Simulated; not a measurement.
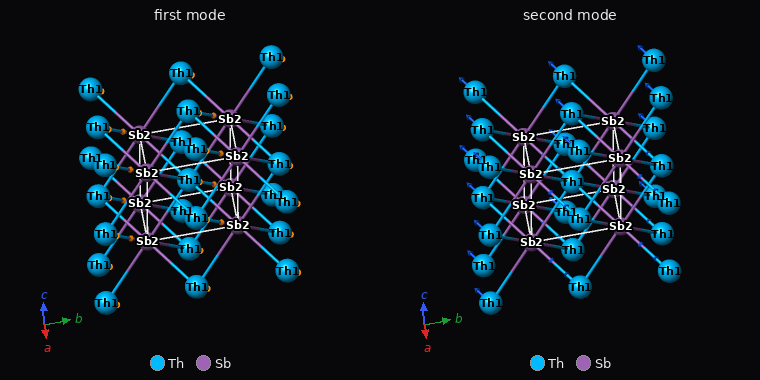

The system is ThSb (Fm-3m, No. 225; 2 atoms in the cell); the picture shows the reference structure; its two panels give the patterns of the first and the second mode as arrows. The energy is mapped over two normal modes frozen in (zone-centre modes of the 2-atom cell of this scan). The first coordinate is: amplitude of mode 5 (162 cm⁻¹), largest displacement; the second: amplitude of mode 6 (162 cm⁻¹), largest displacement. Nothing is relaxed (the cell and all other modes fixed). The scan uses an 11 × 11 grid; 21 points were computed and 100 follow by symmetry. Points are written as (first, second). All energies are given in meV per cell relative to the lowest grid point. Computed with DFT PBEsol, scalar-relativistic, plane waves, PAW. Settings: cutoff 420 eV, k-mesh 12×12×12, gaussian smearing 0.15 eV, no spin polarisation.

Its coordinates:

```yaml
crystal:
  lattice:
    - [0.00000, 3.14710, 3.14710]
    - [3.14710, 0.00000, 3.14710]
    - [3.14710, 3.14710, 0.00000]
  atoms:
    - { symbol: Th, position: [0.50000, 0.50000, 0.50000] }
    - { symbol: Sb, position: [0.00000, 0.00000, 0.00000] }
```

Range: amplitude of mode 5 (162 cm⁻¹), largest displacement from −0.129 to 0.129 Å; amplitude of mode 6 (162 cm⁻¹), largest displacement from −0.129 to 0.129 Å.

Predict the map.

The lowest grid point is at (0.000 Å, 0.000 Å). It is the only kind of minimum in the scanned range. The highest grid point, (−0.129 Å, −0.129 Å), lies 299 meV above the lowest.

```
second ↓, first →  −0.129  −0.103  −0.077  −0.052  −0.026  0.000  0.026  0.052  0.077  0.103  0.129
            0.129     299     246     205     176     159    154    159    176    205    246    299
            0.103     246     191     150     120     103     97    103    120    150    191    246
            0.077     205     150     108      78      60     54     60     78    108    150    205
            0.052     176     120      78      48      30     24     30     48     78    120    176
            0.026     159     103      60      30      12      6     12     30     60    103    159
            0.000     154      97      54      24       6      0      6     24     54     97    154
           −0.026     159     103      60      30      12      6     12     30     60    103    159
           −0.052     176     120      78      48      30     24     30     48     78    120    176
           −0.077     205     150     108      78      60     54     60     78    108    150    205
           −0.103     246     191     150     120     103     97    103    120    150    191    246
           −0.129     299     246     205     176     159    154    159    176    205    246    299
```

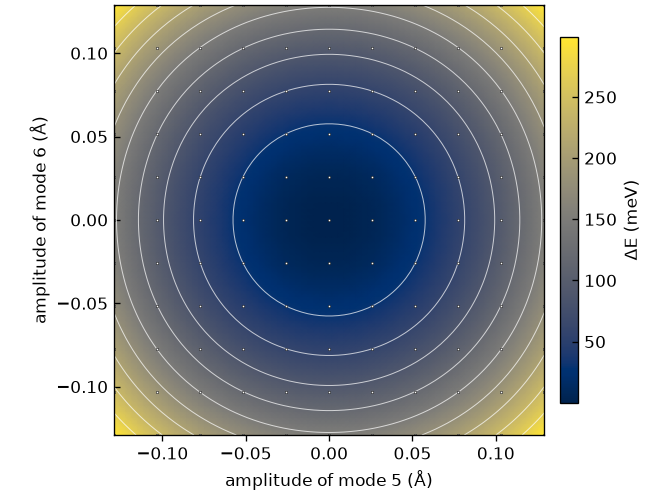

The picture shows a smooth colour map with a few white contour lines, dots at the grid points. Between grid points the surface is interpolated.

Each point was launched as `dft run input.yaml --threads 2 --pin off --max-ram 5120MiB --backend cpu --events-out ev --progress --plain --runs-dir out`. Time for the 21 points that were run: 6.5 min on 2 threads of Arm Neoverse V1 (shared host).
